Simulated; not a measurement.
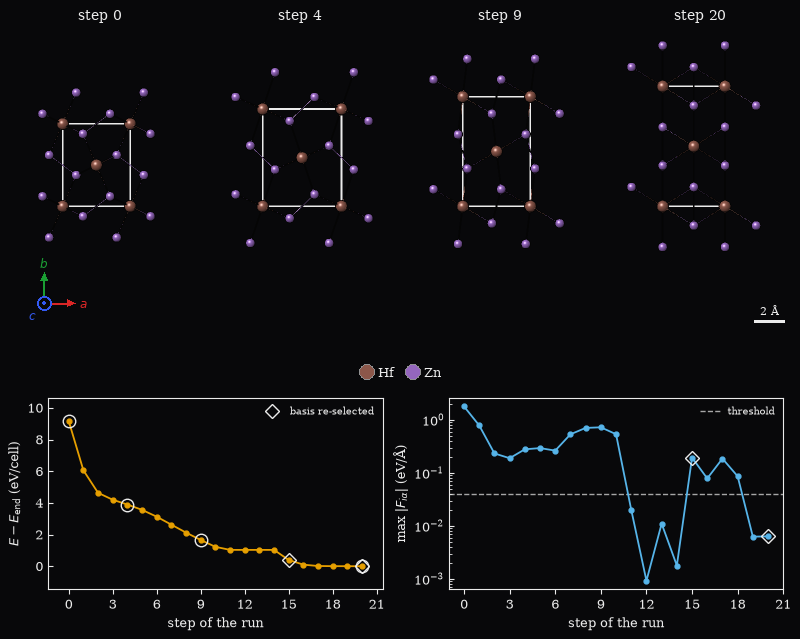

Frames of a relaxation of crystalline HfZn2 (built on the marcasite_58 type) (coarse preliminary run), marked on the history of the run. The picture is a ball-and-stick view of the cell of the calculation, seen along the c axis.

Case: marcasite type (Pnnm, No. 58).

The calculation used DFT PBE, scalar-relativistic, plane waves, PAW.

Input file:
```yaml
crystal:
  lattice:
    - [4.6547517125, 0.0, 0.0]
    - [0.0, 5.6810885433, 0.0]
    - [0.0, 0.0, 3.5465173917]
  atoms:
    - { symbol: Hf, position: [0.0, 0.0, 0.0] }
    - { symbol: Hf, position: [0.5, 0.5, 0.5] }
    - { symbol: Zn, position: [0.2004, 0.3787, 0.0] }
    - { symbol: Zn, position: [0.7996, 0.6213, 0.0] }
    - { symbol: Zn, position: [0.7004, 0.1213, 0.5] }
    - { symbol: Zn, position: [0.2996, 0.8787, 0.5] }
basis:
  ecutwfc: 420
kpoints:
  mp_grid: { grid: [4, 4, 6] }
hamiltonian:
  xc: pbe
scf:
  occupations: { method: gaussian, width: 0.1 }
  lower_state_search: "off"
output:
  forces: true
  stress: true
  eigenvalues: true
relax:
  adjacent_minimum: "off"
  f_tol: 0.04
  max_steps: 70
  cell: { stress_tol: 0.4 }
```

Launched with:
```bash
dft run input.yaml --threads 1 --pin off --max-ram 2560MiB --backend cpu --events-out ev --progress --plain --runs-dir out
```

**Describe the path.**

After 18 accepted moves (20 points after the start) the energy has fallen by 9.173 eV per cell of the calculation. The largest force component goes from 1.8 to 0.0064 eV/Å. Pressure: 48.99 GPa at the start and −0.02 GPa at the end. At 2 points the geometry stayed and the basis and grid were re-selected for the new cell (energy shift of 0.637 eV per cell of the calculation at most each time). The largest moves relative to the cell, 0.92 Å, are those of Zn3, Zn4, Zn5 and Zn6. Zn4 goes roughly along [3 1 0]. Hf stays in place. The volume changes by +12.5 %, with a 4.655 → 4.291 Å (−7.8 %), b 5.681 → 8.266 Å (+45.5 %), c 3.547 → 2.974 Å (−16.1 %). Near-neighbour distances that change, for instance: Hf1–Zn5 3.775 → 2.928 Å, Hf1–Hf1 3.547 → 2.974 Å, Hf1–Zn5 (another image) 2.359 → 2.928 Å, Hf1–Zn3 2.345 → 2.807 Å. New near contacts form: Hf1–Zn5 (3.77 → 2.93 Å), Hf1–Zn6 (3.77 → 2.93 Å), Hf2–Zn3 (3.77 → 2.93 Å), Hf2–Zn4 (3.77 → 2.93 Å). Bond angles that change, for instance: Hf1–Zn3–Zn4 103.0° → 180.0°, Hf2–Zn3–Zn4 107.6° → 63.1°, Hf2–Zn3–Hf2 97.5° → 61.0°. The space group (tolerance 0.01 Å) goes from Pnnm (No. 58) to Immm (No. 71). The run took 5 min on 1 thread of Intel(R) Xeon(R) 6975P-C (Granite Rapids), with other jobs on the host, peak memory 0.53 GiB. Energy changes below include the shifts from bases selected anew. From step 0 to 4: Zn atoms move most (0.24 Å), volume +40.1 %, energy −5.277 eV per cell of the calculation. From step 4 to 9: Zn atoms move most (0.48 Å), volume −19.7 %, energy −2.238 eV per cell of the calculation. From step 9 to 20: Zn atoms move most (0.30 Å), energy −1.658 eV per cell of the calculation.

| step | E − E(0), meV/atom | largest force component, eV/Å | pressure, GPa | volume, Å³/atom | note |
| --- | --- | --- | --- | --- | --- |
| 0 | 0.00 | 1.7928 | 48.99 | 15.631 |  |
| 1 | -518.58 | 0.7845 | 23.69 | 17.801 |  |
| 2 | -756.04 | 0.2330 | 9.02 | 20.032 |  |
| 3 | -829.00 | 0.1895 | 2.11 | 21.472 |  |
| 4 | -879.46 | 0.2789 | -1.40 | 21.897 |  |
| 5 | -935.47 | 0.2938 | -4.08 | 21.818 |  |
| 6 | -1007.52 | 0.2635 | -6.04 | 21.268 |  |
| 7 | -1091.43 | 0.5350 | -3.80 | 19.887 |  |
| 8 | -1174.87 | 0.7062 | -2.56 | 18.610 |  |
| 9 | -1252.54 | 0.7251 | -0.72 | 17.584 |  |
| 10 | -1324.49 | 0.5372 | 0.90 | 16.801 |  |
| 11 | -1356.81 | 0.0201 | 0.22 | 16.737 |  |
| 12 | -1356.89 | 0.0009 | 0.03 | 16.753 |  |
| 13 | -1356.89 | 0.0110 | 0.11 | 16.787 |  |
| 14 | -1356.96 | 0.0018 | -0.01 | 16.775 |  |
| 15 | -1463.18 | 0.1943 | 6.66 | 16.775 | same geometry, new basis |
| 16 | -1512.36 | 0.0786 | 2.84 | 17.191 |  |
| 17 | -1526.55 | 0.1861 | 0.21 | 17.525 |  |
| 18 | -1528.11 | 0.0864 | 0.01 | 17.594 |  |
| 19 | -1528.47 | 0.0063 | -0.01 | 17.582 |  |
| 20 | -1528.89 | 0.0064 | -0.02 | 17.582 | same geometry, new basis |
